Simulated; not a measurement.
MgS: single-point calculation

System: MgS (P6₃/mmc, 4 atoms in the cell).
Method: DFT, PBEsol, plane waves, PAW, no spin polarisation.

The structure was built on a prototype by a generator. The geometry comes from this level: r2SCAN. It belongs to a series of runs on one base structure; here: drawn settings. Figures and captions count atoms from 1; the log counts them from 0 in places.

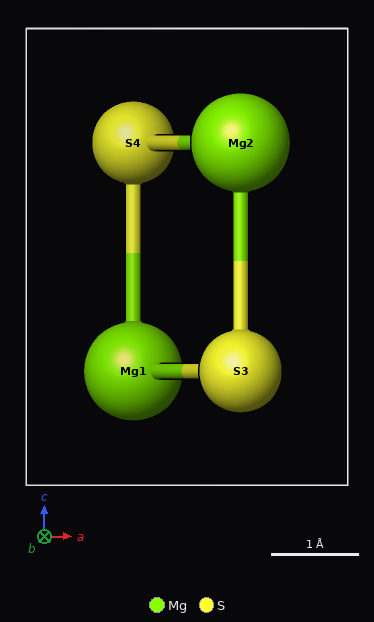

The input geometry (ball-and-stick view of the cell of the calculation, along the b axis; atoms are numbered from 1 in the order of the input).

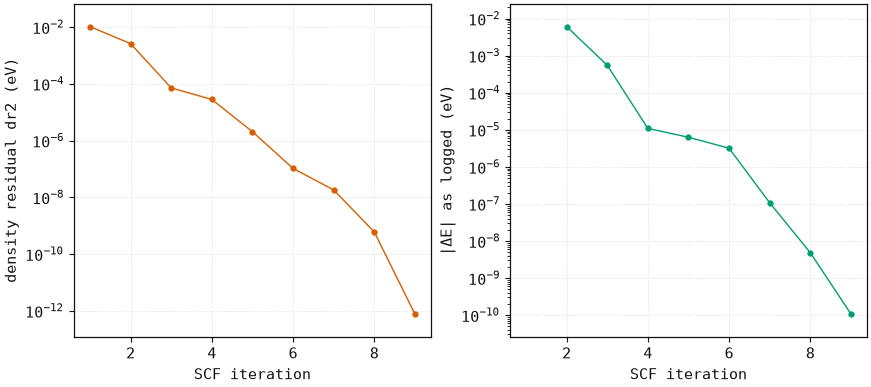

Convergence of the self-consistent field: density residual dr2 and size of the energy change against the SCF iteration. The residual falls at every step.

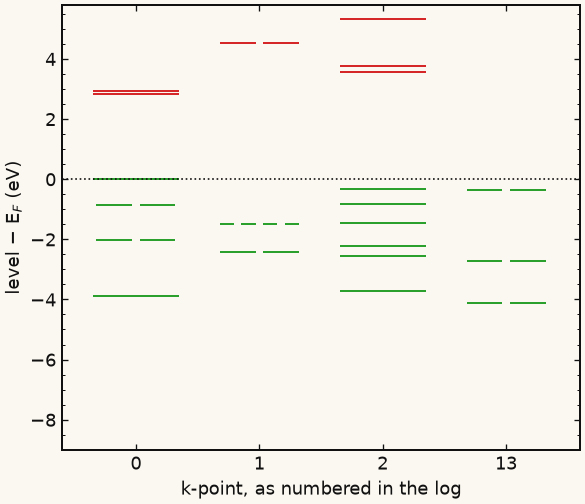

Kohn–Sham levels near the Fermi level (dotted) at the few k-points that the log prints; levels within 0.02 eV of each other stand side by side. Among these points the highest filled and lowest empty levels are 2.84 eV apart, which is the gap on the mesh.

The input and output of the run follow.

## Input
```yaml
crystal:
  lattice:
    - [4.295541588, 0.0, 0.0]
    - [-2.147770794, 3.7200481382, 0.0]
    - [0.0, 0.0, 5.2850910748]
  atoms:
    - { symbol: Mg, position: [0.3333333333, 0.6666666667, 0.25] }
    - { symbol: Mg, position: [0.6666666667, 0.3333333333, 0.75] }
    - { symbol: S, position: [0.6666666667, 0.3333333333, 0.25] }
    - { symbol: S, position: [0.3333333333, 0.6666666667, 0.75] }
kpoints:
  mp_grid: { grid: [6, 6, 2] }
hamiltonian:
  xc: pbesol
scf:
  occupations: { method: fixed }
output:
  optics:
    e_range: [0, 10]
    de: 0.2
    sigma: 0.15
    scissors: 2.5
    scheme: gaussian
    bands: { spectra_wanted_up_to: 10 }
  write_density: true
  write_potential: true
  elf: true
  volumetric_format: npy
```

Command:
```bash
dft run input.yaml --threads 4 --pin off --max-ram 3686MiB --backend cpu --events-out ev --progress --plain --runs-dir out
```

## Log
```
Engine: dft, aarch64-unknown-linux-gnu
Pseudopotentials: kind: paw
Pseudopotential: Mg, paw, valence charge 10, recommended cutoff 420 eV (normal), Mg.paw
Pseudopotential: S, paw, valence charge 6, recommended cutoff 420 eV (normal), S.paw
Functional definition: PBEsol
  exchange = pbesol_x
  correlation = pbesol_c
Crystal: 4 atoms, lattice volume = 84.454 Å³
Basis set: ecut = 420 eV, 1607 PW (Γ)
Bands: 20, of which v1, the nominal top of the filled ones, is band 16 counted from 1 (15 counted from 0)
Symmetry: 24 space group operations
Space group: P63/mmc (ITA 194), of the structure as read, at distance tolerance 4.4e-5 Å
k-points: 14 of 72
Non-local potential: Mg, projectors of the file, l = 0: 3, l = 1: 2, l = 2: 1
Non-local potential: S, projectors of the file, l = 0: 2, l = 1: 2, l = 2: 2
PAW form: soft (Blöchl's): semilocal exchange-correlation on the pseudo side does not see the compensation charge
PAW frozen core: Mg, regenerated for the run's functional, and the local potential with it (the file was generated under x = pbe(κ = 0.804, μ = 0.2195149727645171), c = pbe(β = 0.06672455060314922))
PAW frozen core: S, regenerated for the run's functional, and the local potential with it (the file was generated under x = pbe(κ = 0.804, μ = 0.2195149727645171), c = pbe(β = 0.06672455060314922))
PAW one-centre angular grid: Mg, 110 points (default); XC on 64 Gauss nodes
PAW one-centre angular grid: S, 110 points (default); XC on 64 Gauss nodes
Initial density: superposition of atomic densities (neutral atoms: chi_scale 0, normalization atom), corrected by the library's trained network
Initial wavefunctions: pseudopotential atomic-orbital guess
Functional: x = pbesol(κ = 0.804, μ = 0.12345679012345678), c = pbesol(β = 0.046)
SCF iter   1: F=—  HF=-5599.557641 eV  |F-HF|=—  |Δ(HF+E_count)|=         —  Δρ=2.90e-3  dr2=1.04e-2  ethr=1.77e-3  ⟨swp⟩=5.1  Hψ=1197  notcnv=0  defer=26
preconditioner: auto → Resta (q_TF=auto, 2.321 Å⁻¹)  ε∞=3.7  [insulator: Δε(μ)=2.794 eV  Ē_g=9.777 eV  n_scr=20 (ndim 8)  ℏωp=16.2 eV  f_vac=0.056  ε∞_Penn≈3.7]
SCF iter   2: F=—  HF=-5599.551546 eV  |F-HF|=—  |Δ(HF+E_count)|=   6.10e-3  Δρ=1.46e-3  dr2=2.60e-3  ethr=3.26e-5  ⟨swp⟩=2.1  Hψ=526  notcnv=0  defer=28
SCF iter   3: F=—  HF=-5599.550994 eV  |F-HF|=—  |Δ(HF+E_count)|=   5.51e-4  Δρ=3.37e-4  dr2=7.17e-5  ethr=8.12e-6  ⟨swp⟩=2.0  Hψ=416  notcnv=0  defer=28
SCF iter   4: F=—  HF=-5599.551005 eV  |F-HF|=—  |Δ(HF+E_count)|=   1.09e-5  Δρ=1.34e-4  dr2=2.81e-5  ethr=2.24e-7  ⟨swp⟩=2.1  Hψ=408  notcnv=0  defer=18
SCF iter   5: F=—  HF=-5599.550999 eV  |F-HF|=—  |Δ(HF+E_count)|=   6.29e-6  Δρ=3.94e-5  dr2=2.05e-6  ethr=8.79e-8  ⟨swp⟩=2.0  Hψ=371  notcnv=0
SCF iter   6: F=—  HF=-5599.550996 eV  |F-HF|=—  |Δ(HF+E_count)|=   3.18e-6  Δρ=9.12e-6  dr2=1.04e-7  ethr=6.40e-9  ⟨swp⟩=2.1  Hψ=467  notcnv=0
SCF iter   7: F=—  HF=-5599.550996 eV  |F-HF|=—  |Δ(HF+E_count)|=   1.07e-7  Δρ=4.00e-6  dr2=1.82e-8  ethr=3.25e-10  ⟨swp⟩=2.5  Hψ=449  notcnv=0
SCF iter   8: F=—  HF=-5599.550996 eV  |F-HF|=—  |Δ(HF+E_count)|=   4.81e-9  Δρ=7.44e-7  dr2=5.99e-10  ethr=5.70e-11  ⟨swp⟩=2.1  Hψ=387  notcnv=0
SCF iter   9: F=-5599.550996 eV  HF=-5599.550996 eV  |F-HF|=1.82e-12  |Δ(HF+E_count)|=  1.07e-10  Δρ=3.12e-8  dr2=7.68e-13  ethr=1.00e-12  ⟨swp⟩=3.8  Hψ=1178  notcnv=0
SCF 1 converged in 9 iterations: F = -5599.550996 eV  dr2 = 7.68e-13
  greatest PAW one-centre occupation: 1.000 electrons in one spin orbital (limit 2), on the Mg atom at site 1 (counted from 0), in its partial waves of l = 0
NSCF: frozen V_eff on 14 k-points
Optics k sum: 0 of 14 k-points
Optics k sum: 1 of 14 k-points
Optics k sum: 2 of 14 k-points
Optics k sum: 3 of 14 k-points
Optics k sum: 4 of 14 k-points
Optics k sum: 5 of 14 k-points
Optics k sum: 6 of 14 k-points
Optics k sum: 7 of 14 k-points
Optics k sum: 8 of 14 k-points
Optics k sum: 9 of 14 k-points
Optics k sum: 10 of 14 k-points
Optics k sum: 11 of 14 k-points
Optics k sum: 12 of 14 k-points
Optics k sum: 13 of 14 k-points
Optics k sum: 14 of 14 k-points
Optics k sum: 0 of 14 k-points
Optics k sum: 1 of 14 k-points
Optics k sum: 2 of 14 k-points
Optics k sum: 3 of 14 k-points
Optics k sum: 4 of 14 k-points
Optics k sum: 5 of 14 k-points
Optics k sum: 6 of 14 k-points
Optics k sum: 7 of 14 k-points
Optics k sum: 8 of 14 k-points
Optics k sum: 9 of 14 k-points
Optics k sum: 10 of 14 k-points
Optics k sum: 11 of 14 k-points
Optics k sum: 12 of 14 k-points
Optics k sum: 13 of 14 k-points
Optics k sum: 14 of 14 k-points
output.optics: what the bands over the 30 summed would add to eps1, eps2 and the energy-loss function is held between a lower and an upper bound (6 Lanczos steps). eps1, eps2 and their loss function (loss_summed_bands) are given on every row as the summed bands alone make them. Along an axis, on a row where the two bounds hold the loss function to about 1 % of the greater of itself and 0.5 % of |1/eps|, its cell (loss_completed) is given, with the completed eps1 and eps2 that it is formed of (a cell that is left empty reads nan in the table and null in the record). The two bounds hold it so along every axis on all 51 rows up to 10.000 eV. The run works to bound the rows up to 10.000 eV and no higher ones: a peak of the loss function over that energy may be left empty with no warning. To have the run work for it, set output.optics.bands.spectra_wanted_up_to to a higher energy. perfect_screening_sum, loss_f_sum_n_eff and, beside carriers, perfect_screening_limit are those of loss_summed_bands: over the bounded function the two sums would run over rows that are not all bounded, and lack what the bands left out lay past the top of the energy grid. Bounded is said of the bands left out alone, which are those that the basis at basis.ecutwfc holds: it says nothing of that cutoff, of the k-point mesh, of what the sum inside its cells errs by (eps2_relative_error), of the factors of all_electron_strengths, nor of how far the SCF is converged. The bands left out are taken at the k-points, and what their mean over the points' cells stands off that by is in neither bound: the run's estimate of it, which the test of a row counts in, is 0.05 % of |eps| at the most among the values given; where the mean stood off by over 0.5 % the points' spread read 0.1 to 3 times that
SCF converged after 9 iterations
Free energy (F): -5599.550996 eV
Harris-Foulkes:  -5599.550996 eV  (|F-HF|=1.82e-12)
Internal energy: -5599.550996 eV  (E = F + TS)
E sigma→0 (E₀):  -5599.550996 eV
Fermi energy:    4.542573 eV
--- Per-component energies (eV) ---
  E_band       = -719.914725
  E_kinetic    = 368.588287
  E_local      = -3695.925434  (includes V_loc(G=0)·N_el)
  E_nonlocal   = 248.733274
  E_hartree    = 1337.365626
  E_xc         = -251.712983
  E_vxc        = -251.912046  (∫ρ·V_xc dr)
  E_paw        = -1731.203719  (= ΣΔE_a)
  E_vpaw       = -64.130093  (= ΣTr[D̂ρ^β])
  E_aug_tail   = -0.000002  (compensation charges beyond the density's cutoff)
  E_ewald      = -1875.637669
  E_core_change = 0.241623  (= ΣΔE_core)
  E_smearing   = -0.000000  (= −TS)
  E_closure    = -0.000000  (closes the sum)
  Σ components = -5599.550996   (vs F -5599.550996, Δ=0.00e0)
--- Band table (eV; the first three rows and the last of 14) ---
  k-point 0: bands = ["-69.8223", "-69.8218", "-36.7683", "-36.7669", "-36.7669", "-36.7647", "-36.7647", "-36.7622", "-7.7958", "-6.3069", "0.6509", "2.5176", "2.5176", "3.6698", "3.6698", "4.5426", "7.3803", "7.4738", "10.4514", "10.4514"]
  k-point 1: bands = ["-69.8220", "-69.8220", "-36.7658", "-36.7658", "-36.7658", "-36.7658", "-36.7653", "-36.7653", "-7.1294", "-7.1294", "2.1267", "2.1267", "3.0605", "3.0605", "3.0605", "3.0605", "9.0565", "9.0565", "10.3997", "10.3997"]
  k-point 2: bands = ["-69.8222", "-69.8219", "-36.7679", "-36.7670", "-36.7670", "-36.7650", "-36.7646", "-36.7626", "-7.6658", "-6.3295", "0.8363", "2.0001", "2.3131", "3.0754", "3.7276", "4.2318", "8.0951", "8.3177", "9.8565", "10.9631"]
  k-point 13: bands = ["-69.8220", "-69.8220", "-36.7685", "-36.7685", "-36.7662", "-36.7662", "-36.7632", "-36.7632", "-6.7454", "-6.7454", "0.4353", "0.4353", "1.8115", "1.8115", "4.1709", "4.1709", "10.3602", "10.3602", "10.5454", "10.5454"]
```

## File rho_z.tsv
```
# z_ang	rho[e/angstrom^3]
# format = dft-planar-average/11
# lattice	4.295541588	0.000000000	0.000000000
# lattice	-2.147770794	3.720048138	0.000000000
# lattice	0.000000000	0.000000000	5.285091075
# sites	4
# site	12	0.000000000	2.480032092	1.321272769
# site	12	2.147770794	1.240016046	3.963818306
# site	16	2.147770794	1.240016046	1.321272769
# site	16	0.000000000	2.480032092	3.963818306
0.000000	9.211701e-2
0.146808	9.746259e-2
0.293616	1.139871e-1
0.440424	1.432633e-1
0.587232	1.873052e-1
0.734040	2.609907e-1
0.880849	4.113138e-1
1.027657	6.681459e-1
1.174465	9.464106e-1
1.321273	1.070425e0
1.468081	9.464106e-1
1.614889	6.681459e-1
1.761697	4.113138e-1
1.908505	2.609907e-1
2.055313	1.873052e-1
2.202121	1.432633e-1
2.348929	1.139871e-1
2.495737	9.746259e-2
2.642546	9.211701e-2
2.789354	9.746259e-2
2.936162	1.139871e-1
3.082970	1.432633e-1
3.229778	1.873052e-1
3.376586	2.609907e-1
3.523394	4.113138e-1
3.670202	6.681459e-1
3.817010	9.464106e-1
3.963818	1.070425e0
4.110626	9.464106e-1
4.257434	6.681459e-1
4.404243	4.113138e-1
4.551051	2.609907e-1
4.697859	1.873052e-1
4.844667	1.432633e-1
4.991475	1.139871e-1
5.138283	9.746259e-2
```

## Summary

| quantity | value |
| --- | --- |
| outcome | converged |
| space group (tolerance 0.01 Å) | P6₃/mmc (194) |
| electrons treated | 32 |
| free energy | −5599.5510 eV |
| Fermi energy | 4.543 eV |
| gap on the k-point mesh | 2.84 eV |
| hardware | 4 threads of Arm Neoverse V1, 24 GiB of memory available, shared host |
| wall time | 6.8 s (CPU time 25 s) |
| peak memory | 0.6 GiB |

Settings noted for this run: drawn settings.
